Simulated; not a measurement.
System: Mo.

Input file:

```
crystal:
  lattice:
    - [0.0, 2.7449672349, 2.7449672349]
    - [2.7449672349, 0.0, 2.7449672349]
    - [2.7449672349, 2.7449672349, 0.0]
  atoms:
    - { symbol: Mo, position: [0.125, 0.125, 0.125] }
    - { symbol: Mo, position: [0.875, 0.875, 0.875] }
hamiltonian:
  xc: rpbe
  pseudopotentials:
    kind: paw
    paw:
      Mo: "pseudopotentials/Mo.paw"
basis:
  ecutwfc: 420
  fft_grid_basis: typed
kpoints:
  mp_grid: { grid: [11, 11, 11], shift: [0, 0, 0] }
magnetization:
  spin_polarized: false
scf:
  occupations: { method: fermi_dirac, width: 0.1 }
  lower_state_search: "off"
output:
  stress: true
  write_density: true
  write_potential: true
  elf: true
  volumetric_format: npy
```

Below, planes, directions and counts refer to the conventional cell (a = 5.49 Å, b = 5.49 Å, c = 5.49 Å, α = 90.00°, β = 90.00°, γ = 90.00°).

Space group Fd-3m; set up as Mo, diamond; a generated structure, not necessarily the stable one; changed on purpose from its base cell (volume × 0.88); computed pressure about 17 GPa in this cell; computed without spin polarisation.

The calculation used an electronic-structure code, DFT, RPBE, plane waves (420 eV) with PAW, scalar-relativistic.

Q: What will maps of the valence pseudo-density and electron localisation function show?

A: Mo–Mo (2.38 Å): the density is about 0.74 e/Å³ at the midpoint; the ELF is about 0.35 at the midpoint.

Q: Metal or insulator at this level of theory?

A: It has no gap at the Fermi level in this calculation.

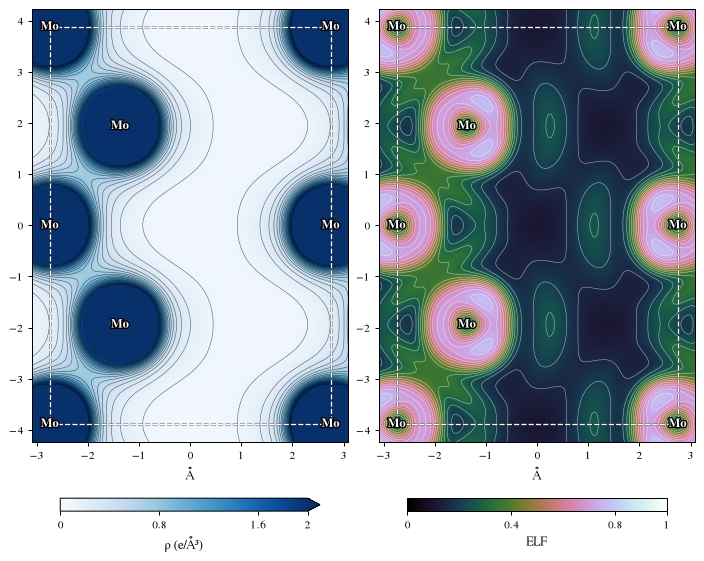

Computed valence pseudo-density and electron localisation function on the (110) plane of the conventional cell, in this order. 

In a PAW calculation such maps are meaningful between the atoms, not at the nuclei.

The RPBE equation of state behind this (2 atoms in its input) needed 0.82 s on 2 threads (processor not recorded). The program was a development build.
